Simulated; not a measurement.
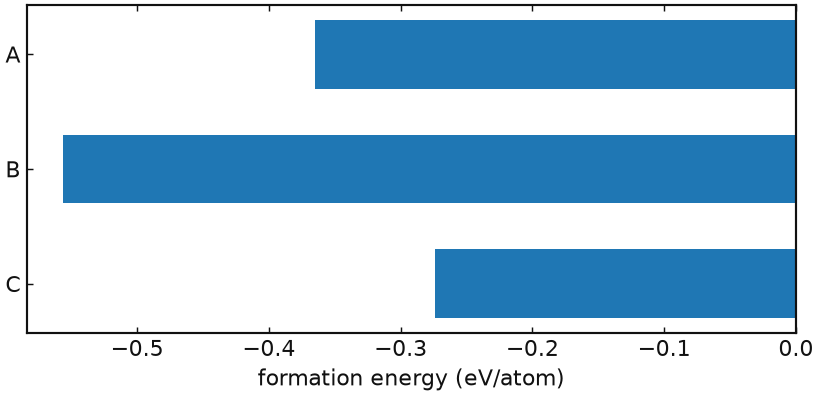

The plot gives the computed formation energy of each starting structure type for ScIr₂. The labels are replaced by letters. In alphabetical order the cases are: AlB2 type; CaCl2 type; cadmium chloride type.

How it was computed, with an electronic-structure code: a formula put on the sites of a structure type, uncorrected energy per atom over the elements' standard states (H N O F Cl as gases), plane-wave PAW DFT, cell and atoms relaxed at 0 K and 0 GPa, spin start parallel or as listed, metals to 4 meV/atom. Level: PBE, no spin polarisation.

- wave cutoff: 420 eV

The names give the starting types; a cell can relax into another structure.

Q: Which letter stands for which starting structure type?

A: A: CaCl2 type (−0.365 eV/atom); B: AlB2 type (−0.556 eV/atom); C: cadmium chloride type (−0.274 eV/atom).

Timing: 3 timed runs behind this (PBE cell relaxation; inputs of 3 atoms) took 64 s to 9.8 min of wall time each, on one thread of Intel Xeon Platinum 8259CL (Skylake/Cascade Lake) or Intel Xeon Platinum 8375C (Ice Lake). The hosts were shared, and the program was a development build.
